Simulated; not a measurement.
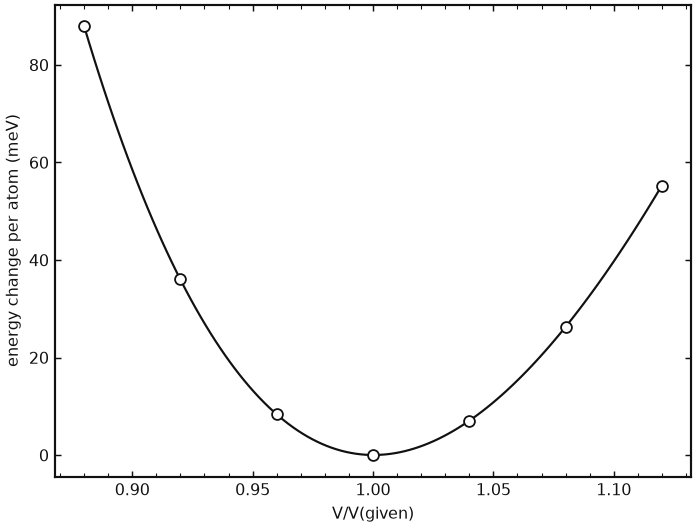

The picture above shows the energy change per atom against V/V(given) for Se, space group Pm-3m (No. 221).

The given structure:
```xyz
1
Lattice="2.8484 0.0000 0.0000 0.0000 2.8484 0.0000 0.0000 0.0000 2.8484" Properties=species:S:1:pos:R:3 pbc="T T T"
Se    0.0000    0.0000    0.0000
```

Method: plane-wave DFT, scalar-relativistic PAW made under PBE with cores redone for the functional, no dispersion; the given relaxed cell is scaled uniformly, energy at zero smearing counts from the unscaled cell, pressure at the given Fermi-Dirac smearing is positive in compression. Level: revPBE, no spin polarisation.

wave cutoff 420 eV; smearing width 0.1 eV; k mesh 12×12×12.

V(given) is 23.11 Å³/atom.

This calculation gives: equilibrium volume 23.11 Å³/atom and bulk modulus 66.2 GPa.

Now the level changes from revPBE to LDA, each curve being scaled from that level's own relaxed cell. The second calculation uses k mesh 13×13×13. What happens?

The equilibrium volume falls from 23.11 to 21.21 Å³/atom (−8.2 %) and the bulk modulus rises from 66.2 to 86.1 GPa (+30 %). As usual, the local density approximation binds more tightly than this gradient-corrected functional.

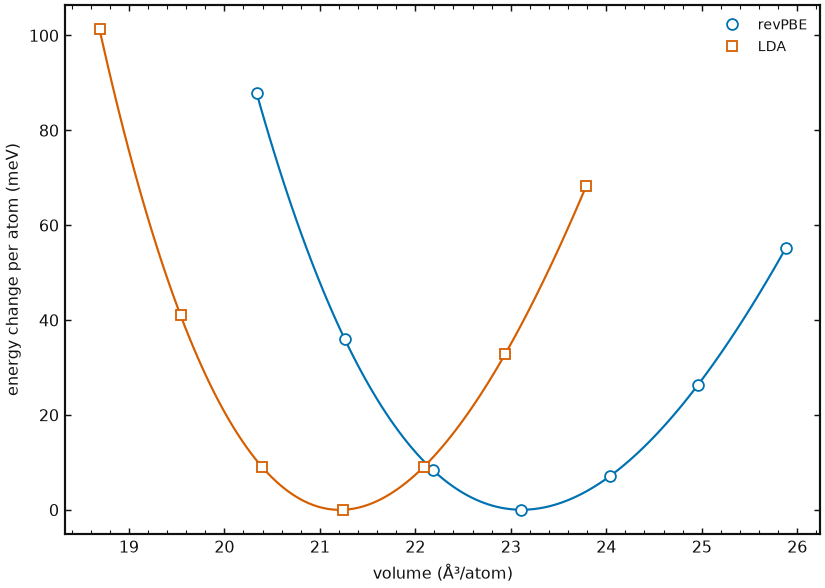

The two results together.

V0 and the bulk modulus come from third-order Birch–Murnaghan fits.

Run times: 14 timed runs behind this took 0.53 to 1.5 s of wall time each (median 0.99 s), on 2 threads (processor not recorded). The program was a development build.
